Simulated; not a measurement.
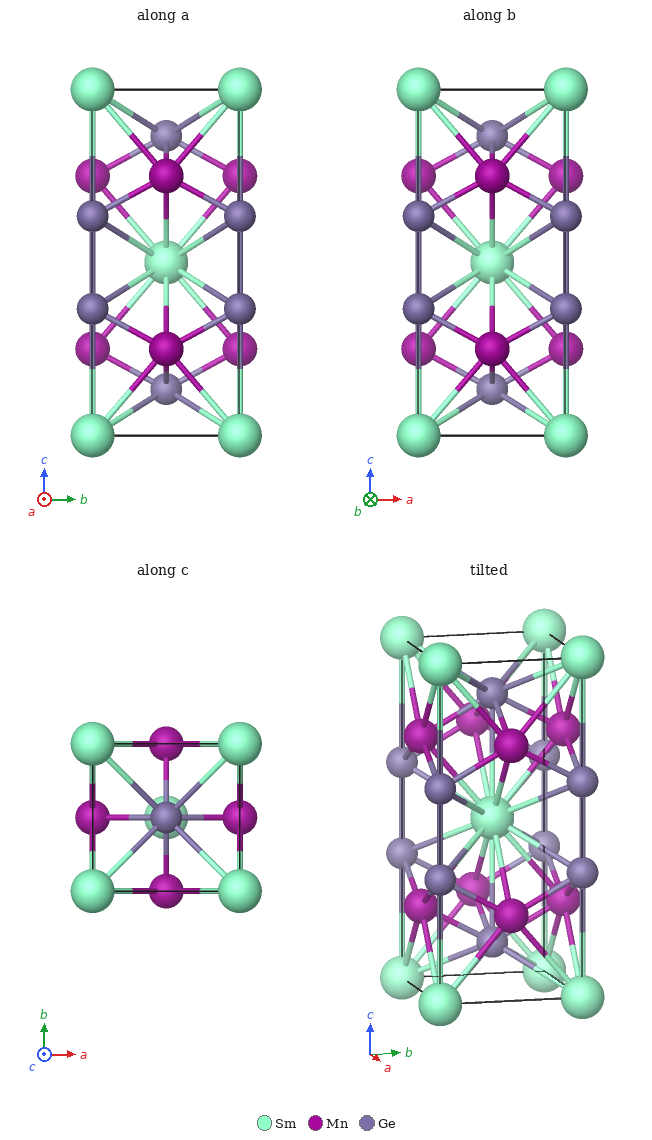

The figure gives a ball-and-stick picture of the atoms, viewed along the a axis, along the b axis, along the c axis and slightly off an axis. Lines trace the edges of the conventional unit cell.

Lattice parameters: a = 4.1946 Å, b = 4.1946 Å, c = 9.8510 Å, α = 90.000°, β = 90.000°, γ = 90.000°.

Give the atomic positions as a CIF with its space group and independent sites, with free fractional coordinates to two decimals.

Answer.
```cif
data_structure
_symmetry_space_group_name_H-M 'I 4/m m m'
_symmetry_Int_Tables_number 139
_cell_length_a 4.1946
_cell_length_b 4.1946
_cell_length_c 9.8510
_cell_angle_alpha 90.000
_cell_angle_beta 90.000
_cell_angle_gamma 90.000
_cell_volume 173.32
loop_
_atom_site_label
_atom_site_type_symbol
_atom_site_symmetry_multiplicity
_atom_site_Wyckoff_symbol
_atom_site_fract_x
_atom_site_fract_y
_atom_site_fract_z
_atom_site_occupancy
Sm1 Sm 2 a 0.00 0.00 0.00 1
Mn1 Mn 4 d 0.00 0.50 0.25 1
Ge1 Ge 4 e 0.00 0.00 0.37 1
```

Where the cell comes from: a generated cell, made by putting these elements into a known structure type (the compound may or may not exist in this form). No relaxation was applied. An electronic-structure calculation with the program was run on it.

At this level of theory the cell isn't at rest (compressed, at 17 GPa), so its distances can differ from those at equilibrium, the more so the softer the solid.

Run time: the run behind this (5 atoms in its input) took 7 min on one thread (processor not recorded). The program was a development build.
